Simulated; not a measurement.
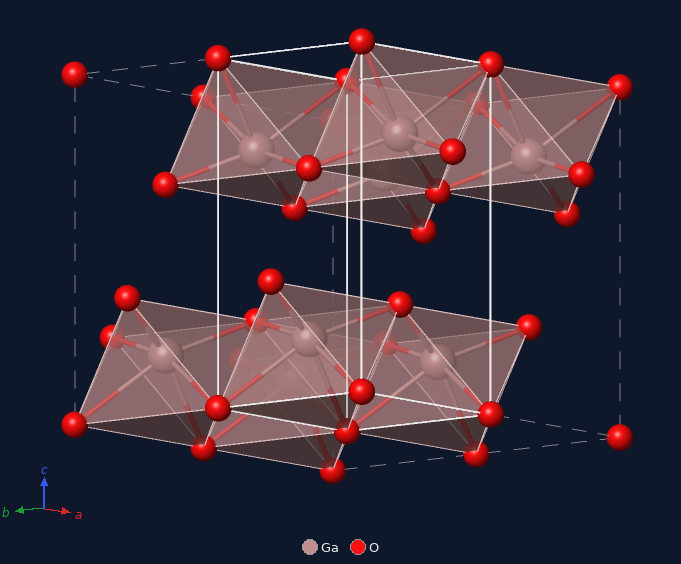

An orthographic polyhedral view of the structure, from a general direction. The structure is repeated 2×2×1 times; solid lines mark one conventional unit cell. Some atoms of the next cells are drawn as well.

Ga$_{2}$O$_{3}$, space group P-3m1 (No. 164), a = 2.99 Å, b = 2.99 Å, c = 6.85 Å, α = 90.00°, β = 90.00°, γ = 120.00°.

Level of theory: DFT, r2SCAN0, plane waves, PAW. Settings were plane waves to 500 eV, a 6×6×2 k-point grid, no spin polarisation.

Q: Classify it as metallic or gapped, with the value.

A: An insulator at this level, with a gap of 5.34 eV, direct.

Q: Give the pressure and its sign.

A: The computed pressure is -5.2 GPa (stretched: it would shrink). The stress isn't hydrostatic: its largest component is 5.8 GPa in size.

The initial geometry was a structure type filled with these elements by a generator (whether the compound takes this form wasn't checked). Earlier steps of the study may have refined or changed the cell and positions. It was run through an electronic-structure code as a DFT input.

At this level of theory the cell isn't at rest (stretched, at -5 GPa), so its distances can differ from those at equilibrium, the more so the softer the solid.

The r2SCAN0 single point behind this (5 atoms in its input) took 53 s of wall time on one NVIDIA H100 GPU, with 2 threads of AMD EPYC 7R13 (Zen 3). The host was shared, and the program was a development build.
